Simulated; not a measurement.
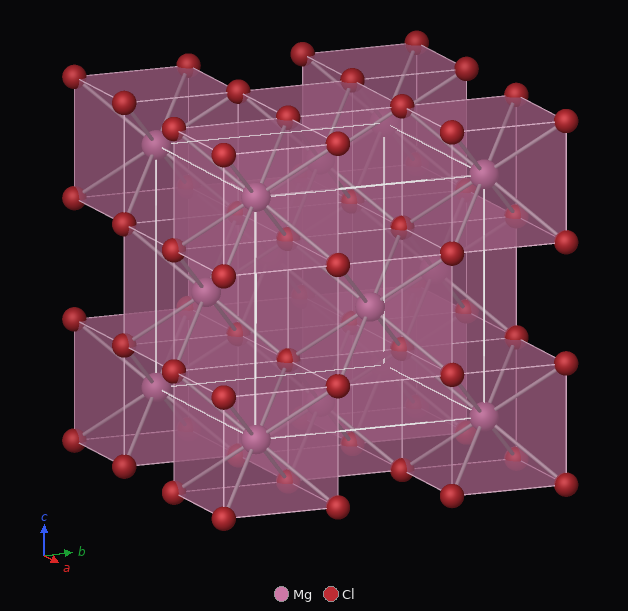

The crystal in a polyhedral representation, seen slightly off an axis. The outline marks the conventional unit cell. Some atoms of the next cells are drawn as well. Cell: a = 6.37 Å, b = 6.37 Å, c = 6.37 Å, α = 90.00°, β = 90.00°, γ = 90.00°.

Origin of the cell: a structure type filled with these elements by a generator (whether the compound takes this form wasn't checked). Earlier steps of the study may have refined or changed the cell and positions. The program was used for an electronic-structure calculation on it.

**Give a description of the structure.**

Its composition is MgCl$_{2}$. The symmetry is that of Fm-3m (No. 225), on a face-centred cubic lattice. The arrangement is known as fluorite (CaF₂ type). One cell contains 4 Mg, 8 Cl, 12 atoms in all. The polyhedra are MgCl8 cubes; they share edges. The Mg atoms are each bonded to eight Cl in a cubic arrangement at about 2.8 Å. Around each Cl lie four Mg in a tetrahedral arrangement at about 2.8 Å.

Results below were computed with DFT PBE, scalar-relativistic, plane waves, PAW; the settings were plane waves up to 420 eV, k-points about 0.28 Å⁻¹ apart, Gaussian smearing of 0.02 eV, no spin polarisation.

**Does it come out as a metal, or with a gap?**

An insulator at this level, with a gap of 3.24 eV, indirect.

**Give the Bader charge of each element.**

Mg +1.73 e; Cl -0.87 e.

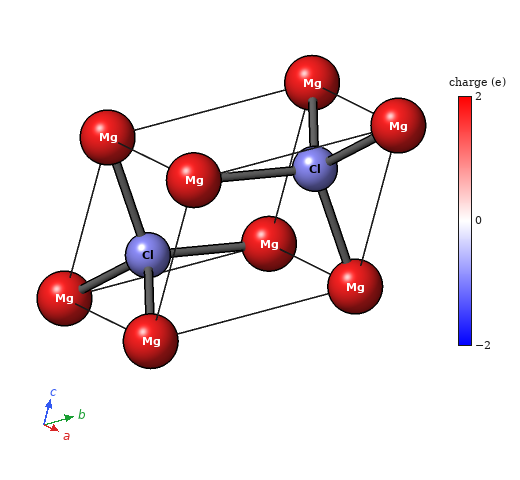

The atoms coloured by those charges. The run's cell of 3 atoms is drawn, so axes and origin can differ from the first picture.

**Is the structure in equilibrium?**

Yes. All forces vanish to within 0.01 eV/Å. The pressure is 0.0 GPa, close to zero.

The PBE single point behind this (3 atoms in its input) needed 14 s of wall time on one thread of Arm Neoverse V2, with a peak memory of 0.3 GiB. Launch command: `dft run input.yaml --threads 1 --pin off --max-ram 2048MiB --backend cpu --events-out ev --progress --plain --runs-dir out`. The host was shared, so the time is rough. The program was a development build.
